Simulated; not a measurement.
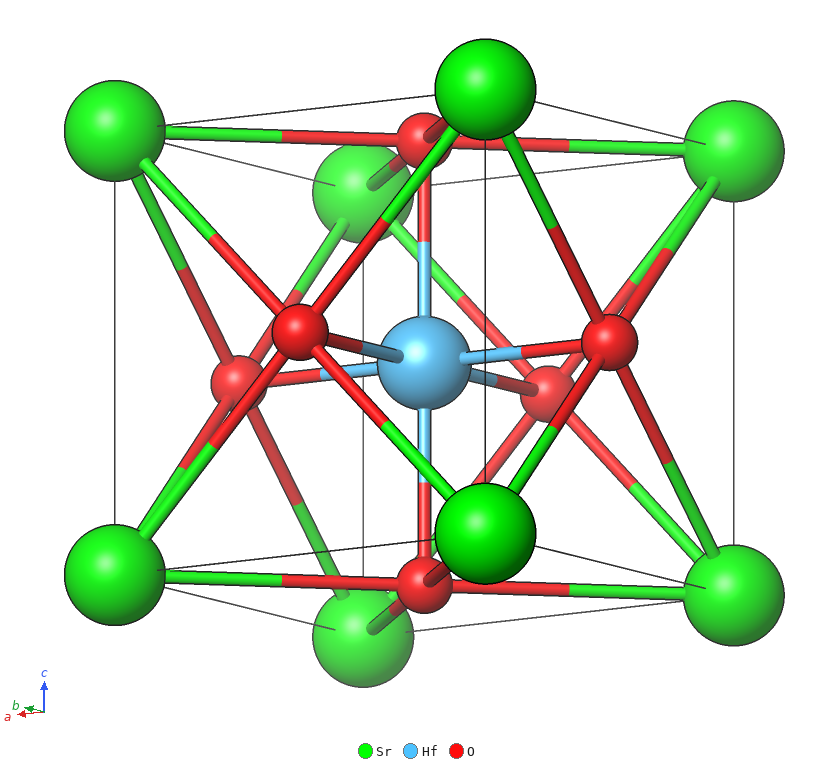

View from a general direction, drawn as a ball-and-stick model. The simulation cell is drawn as a box.

The run was set up as follows:
```yaml
crystal:
  lattice:
    - [4.1180616823, 0.0, 0.0]
    - [0.0, 4.1180616823, 0.0]
    - [0.0, 0.0, 4.1592422992]
  atoms:
    - { symbol: Sr, position: [0.0, 0.0, 0.0] }
    - { symbol: Hf, position: [0.5, 0.5, 0.5] }
    - { symbol: O, position: [0.5, 0.5, 0.0] }
    - { symbol: O, position: [0.5, 0.0, 0.5] }
    - { symbol: O, position: [0.0, 0.5, 0.5] }
kpoints:
  mp_grid: { grid: [6, 6, 6] }
hamiltonian:
  xc: r2scan
scf:
  occupations: { method: fixed }
dielectric: {}
```

Run with DFT, r2SCAN, plane waves, PAW and these settings: plane waves up to 500 eV, a 6×6×6 grid in reciprocal space, no spin polarisation.

What is the electronic character?

Answer. An insulator at this level, with a gap of 4.32 eV, indirect; the smallest direct gap is 4.56 eV.

Give the high-frequency dielectric constant.

Answer. ε∞ averages 4.1.

Origin of the cell: a structure type filled with these elements by a generator (whether the compound takes this form wasn't checked). The cell was then strained or its atoms displaced on purpose. It went into a calculation with the program.

Run time: the run behind this (5 atoms in its input) needed 43 s of wall time on one NVIDIA H100 GPU, with 2 threads of AMD EPYC 7R13 (Zen 3). The host was shared with other jobs. The program was a development build.
